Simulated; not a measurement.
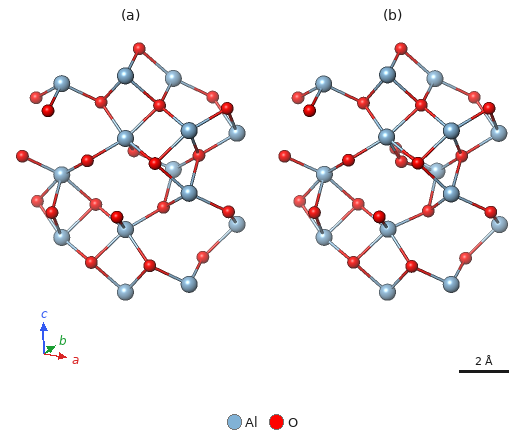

Left: perfect Al₂O₃. Right: the same region with one point defect, after relaxing the atoms in a supercell of 120 sites. Style: ball-and-stick. Shown: the atoms within 5.4 Å of one point, in a slice 3.4 Å thick across the line of sight, slightly off an axis.

The calculation used DFT, PBEsol, PAW, plane waves. Settings: plane-wave cutoff 420 eV; k-point mesh 1 × 1 × 1; mesh shifted by (0.25, 0.25, 0.25); no spin polarisation. Fermi-Dirac smearing of 0.01 eV. The axes drawn are those of the host's conventional cell.

> What kind of defect was made?

An extra oxygen atom is put between the host's atoms (an interstitial).

The charge state of the cell is 0.

> What does the relaxation do around it?

The O atom starts at a place that has, in the undisturbed host, about 6 O at 1.93 to 2.04 Å, 2 Al at 1.93 Å around it and ends with 1 O at 1.43 Å. Of the host's atoms, an oxygen atom moves furthest from its site, by 0.56 Å. The O atom itself moves about 1.33 Å from where it was put, the exact value depending on how a shift of the host is counted.

The PBEsol relaxation behind this (121 atoms in its input) took 21 s of wall time on one NVIDIA GB200 GPU, with 8 threads of Arm Neoverse V2. The machine was shared, so the time is rough. The program was a development build.
